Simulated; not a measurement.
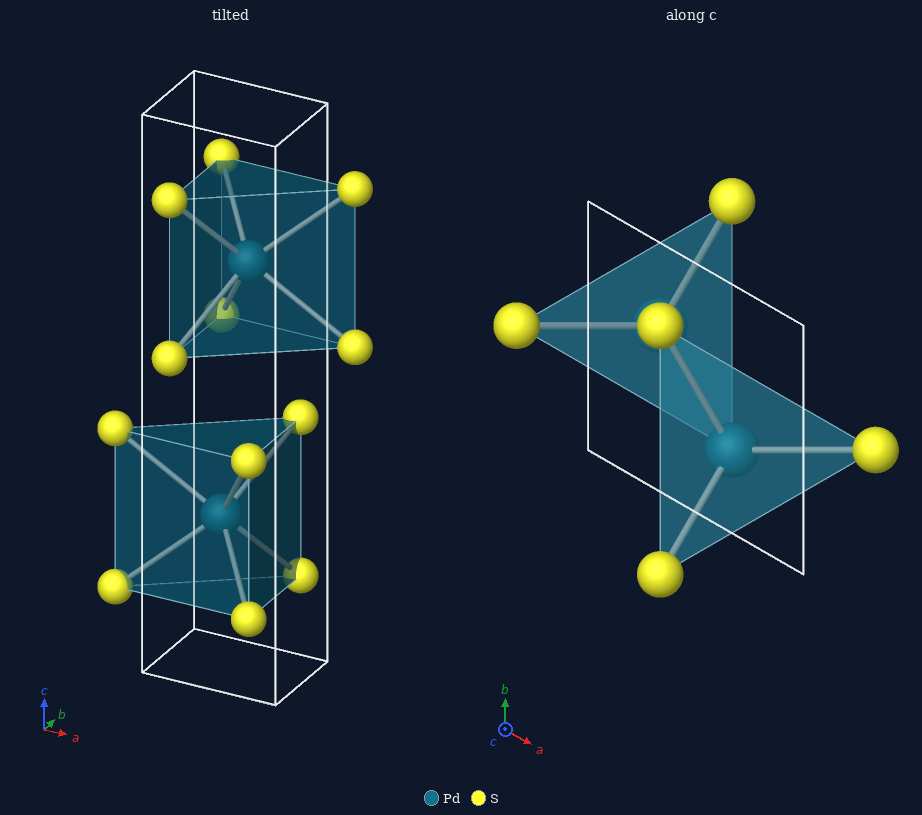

Structure drawing (polyhedral), viewed slightly off an axis and along the c axis. The frame is the conventional unit cell; atoms at its boundary are shown with their periodic copies. Some neighbours outside the box are added. Cell: a = 3.40 Å, b = 3.40 Å, c = 10.21 Å, α = 90.00°, β = 90.00°, γ = 120.00°.

Provenance: a structure type filled with these elements by a generator (whether the compound takes this form wasn't checked). Earlier steps of the study, as a rule a relaxation of our own, may have changed the cell and positions, so they can lie some per cent off the listed ones. The program was used for an electronic-structure calculation on it.

Q: What structure is drawn here?

A: Formula: PdS$_{2}$. The structure has P6_3/mmc (No. 194) symmetry and a primitive hexagonal lattice. With Z = 2, the cell contains 2 Pd, 4 S. The polyhedra are PdS6 trigonal prisms; they share edges. Each Pd has six S in a distorted trigonal prismatic arrangement at about 2.4 Å. The coordination shell of S holds three Pd in a trigonal pyramidal arrangement at about 2.4 Å. The contacts within bonding distance build PdS2 layers parallel to (001).

Level of theory and settings: DFT PBE+D3(BJ), scalar-relativistic, plane waves, PAW, 420 eV cutoff, 12×12×4 k-mesh, Gaussian smearing of 0.1 eV, no spin polarisation.

Q: Is the electronic structure metallic or gapped?

A: No gap: in this calculation bands cross the Fermi level.

Q: How charged are the atoms, by the Bader scheme?

A: Pd +0.41 e; S -0.20 e.

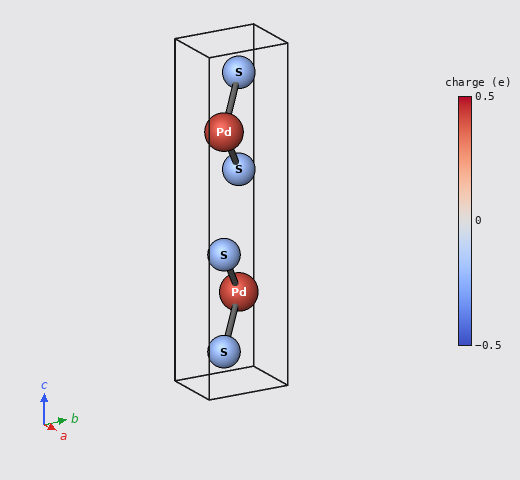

The atoms coloured by those charges. The run's cell of 6 atoms is drawn.

Q: Are forces and stress small enough to call this relaxed?

A: Yes. All forces vanish to within 0.01 eV/Å. The pressure is 0.0 GPa, close to zero.

Cost: the PBE+D3(BJ) single point behind this (6 atoms in its input) took 2.8 min (wall time) on one thread of Intel Xeon at 2.5 GHz (Skylake/Cascade Lake), with a peak memory of 0.61 GiB. Command: `dft run input.yaml --threads 1 --pin off --max-ram 2560MiB --backend cpu --events-out ev --progress --plain --runs-dir out`. The host was shared, so the time is rough. The program was a development build.
